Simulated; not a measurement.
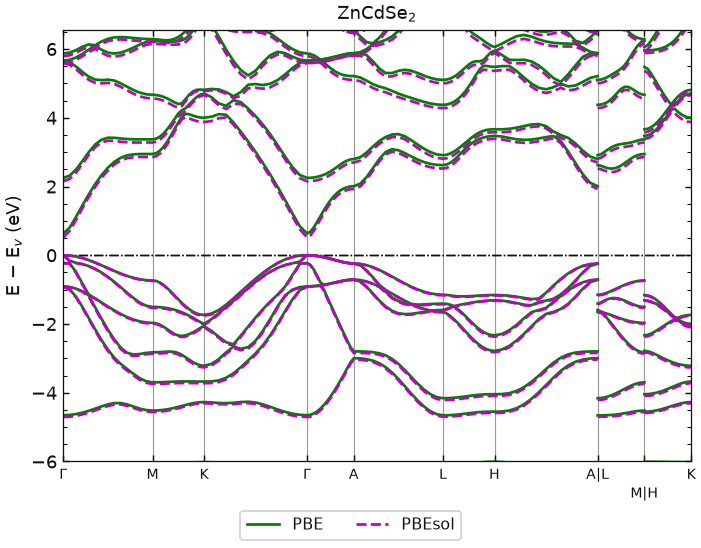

Band structures of ZnCdSe2, space group P3m1, 4 atoms in the cell, by two methods on the same cell. Each is counted from its own valence-band top.

How do the methods compare?

Answer. PBE gives a gap of 0.63 eV along the path and PBEsol gives a gap of 0.52 eV along the path. Over the top 3 filled bands the two differ by 0.02 eV on average.

Settings. PBE: DFT PBE, scalar-relativistic, plane waves, PAW, no spin polarisation, 6×6×4 k mesh, 420 eV cutoff. PBEsol: DFT PBEsol, scalar-relativistic, plane waves, PAW, no spin polarisation, 6×6×4 k mesh, 420 eV cutoff.

The structure is an invented one, so it need not be a known or stable phase.

Of two timed runs behind this (inputs of 4 atoms), the shorter needed 89 s of wall time and the longer 1.8 min, on one thread of Intel Xeon at 2.7 GHz. The hosts were shared, and the program was a development build.
